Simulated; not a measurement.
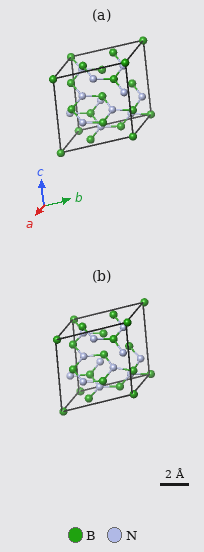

The structure of solid B$_{6}$N$_{5}$ (a generated structure, set up in P1) (coarse preliminary run) before (top) and after (bottom) a relaxation, at one scale.

The picture is a ball-and-stick view of the cell of the calculation, seen slightly off an axis.

Case: 2 of 12 N atoms taken out at random.

Computed with DFT PBE+D3(BJ), scalar-relativistic, plane waves, PAW.

The input:
```yaml
crystal:
  lattice:
    - [-3.759170194, 3.6172632057, -3.294871001]
    - [3.759170194, 3.6172632057, -3.294871001]
    - [0.0, -1.4469052822, -6.589742002]
  atoms:
    - { symbol: B, position: [0.1656249743, 0.8327888049, 0.5007863586] }
    - { symbol: B, position: [0.5846106406, 0.919218277, 0.245697268] }
    - { symbol: B, position: [0.8336226931, 0.1590917488, 0.5024056137] }
    - { symbol: B, position: [0.4981770606, 0.5010864045, 0.5021947035] }
    - { symbol: B, position: [0.2457226534, 0.2501310922, 0.2523462483] }
    - { symbol: B, position: [0.0039961973, 0.9981526072, 0.9966434221] }
    - { symbol: B, position: [0.7488127661, 0.7501263356, 0.7536543262] }
    - { symbol: B, position: [0.6686315074, 0.328460473, 0.0043004576] }
    - { symbol: B, position: [0.424184142, 0.0755578137, 0.7533620723] }
    - { symbol: B, position: [0.9156931041, 0.5875394943, 0.2501352445] }
    - { symbol: B, position: [0.3258113681, 0.6641090399, 0.0063006479] }
    - { symbol: B, position: [0.0796091489, 0.4207777746, 0.7525615545] }
    - { symbol: "N", position: [0.3331491421, 0.9941937626, 0.3360853089] }
    - { symbol: "N", position: [0.9986497, 0.3355896254, 0.3320965116] }
    - { symbol: "N", position: [0.6687815465, 0.6648364139, 0.3346109922] }
    - { symbol: "N", position: [0.4135334762, 0.41612452, 0.0855308087] }
    - { symbol: "N", position: [0.1600455342, 0.169651336, 0.8401613408] }
    - { symbol: "N", position: [0.9206831707, 0.9182216137, 0.5861241308] }
    - { symbol: "N", position: [0.8314773017, 0.495198066, 0.8382010262] }
    - { symbol: "N", position: [0.5795499217, 0.2534698986, 0.5847468983] }
    - { symbol: "N", position: [0.0744308479, 0.7508761129, 0.0850198978] }
    - { symbol: "N", position: [0.4962081495, 0.8292450173, 0.8385301245] }
  symmetry: { detect: false }
basis:
  ecutwfc: 420
kpoints:
  mp_grid: { grid: [3, 3, 2], shift: [0.0, 0.0, 0.5] }
hamiltonian:
  xc: pbe
  dispersion: d3bj
scf:
  occupations: { method: gaussian, width: 0.1 }
  lower_state_search: "off"
output:
  forces: true
  stress: true
  eigenvalues: true
relax:
  adjacent_minimum: "off"
  f_tol: 0.04
  max_steps: 50
  cell: { stress_tol: 0.3 }
```

Command:
```bash
dft run input.yaml --threads 4 --pin off --max-ram 9216MiB --backend cpu --events-out ev --progress --plain --runs-dir out
```

**Summarise the run.**

The run was cut off at its time limit before the program reported convergence, but its last step already meets the force threshold: the largest component is 0.016 eV/Å against 0.04 eV/Å. The pressure is within 0.02 GPa of its target. The largest move relative to the cell is that of B6, 0.22 Å roughly along [−3 1 0]. Largest moves by element: B 0.22 Å, N 0.19 Å. The volume changes by −6.5 %, with a 6.170 → 6.112 Å (−1.0 %), b 6.170 → 6.110 Å (−1.0 %), c 6.747 → 6.688 Å (−0.9 %), α 66.7° → 64.3°, β 66.7° → 64.2°, γ 75.1° → 73.2°. Among the contacts that change: B4–B12 2.512 → 2.099 Å, B1–B4 2.497 → 2.118 Å, B2–B6 2.513 → 2.135 Å, B1–B12 2.489 → 2.125 Å. Bond angles that change, for instance: N17–B12–N19 117.3° → 104.1°, N13–B2–N15 117.6° → 104.6°, N17–B6–N21 125.1° → 114.1°. The space group stays P1 (No. 1). After 19 accepted moves (23 points after the start) the energy has fallen by 1.675 eV per cell of the calculation. The largest force component goes from 2.6 to 0.016 eV/Å. The pressure goes from −7.28 to −0.02 GPa. The line search rejected the trial steps at points 12, 15, 16, 19 of the run, counted from 0. The run took 70 s on 4 threads of Intel(R) Xeon(R) Platinum 8488C (Sapphire Rapids), on a shared host, peak memory 0.68 GiB.
